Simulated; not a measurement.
InGaAs₂ (space group P-4m2, No. 115). Coordinates: the geometry relaxed with DFT, PBE, plane waves, PAW; the starting structure was generated, so it need not be a known form of this composition.

```yaml
crystal:
  lattice:
    - [4.21444, 0.00000, 0.00000]
    - [0.00000, 4.21444, 0.00000]
    - [0.00000, 0.00000, 5.98861]
  atoms:
    - { symbol: Ga, position: [0.00000, 0.00000, 0.00000] }
    - { symbol: As, position: [0.00000, 0.50000, 0.23058] }
    - { symbol: In, position: [0.50000, 0.50000, 0.50000] }
    - { symbol: As, position: [0.50000, 0.00000, 0.76942] }
```

Describe how the polyhedra about Ga are linked (bonds: As–Ga below 2.8 Å).

Ga: GaAs4 tetrahedron, sharing corners with four neighbours.

They form layers of corner-sharing tetrahedra parallel to (001). Their corner atoms also have In as close neighbours (those links are not drawn).

Centre to centre across a shared corner: 4.21 Å.

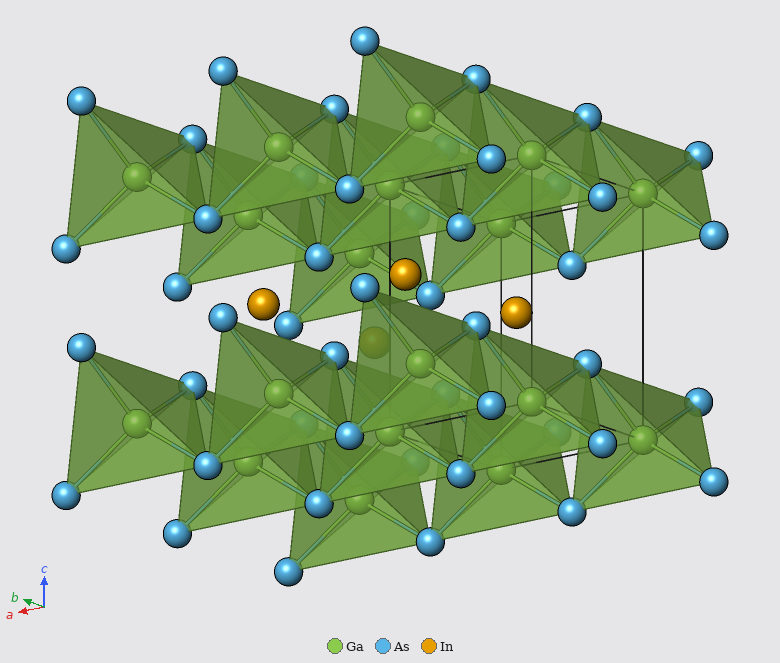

Polyhedra are drawn about Ga (bonds: As–Ga below 2.8 Å); other atoms are plain spheres.

Run time: the PBE relaxation behind this (4 atoms in its input) took 33 s of wall time on 2 threads of Arm Neoverse V1. The command was `dft run input.yaml --threads 2 --pin off --max-ram 2211MiB --backend cpu --events-out ev --progress --plain --runs-dir out`. The host was shared, and the program was a development build.
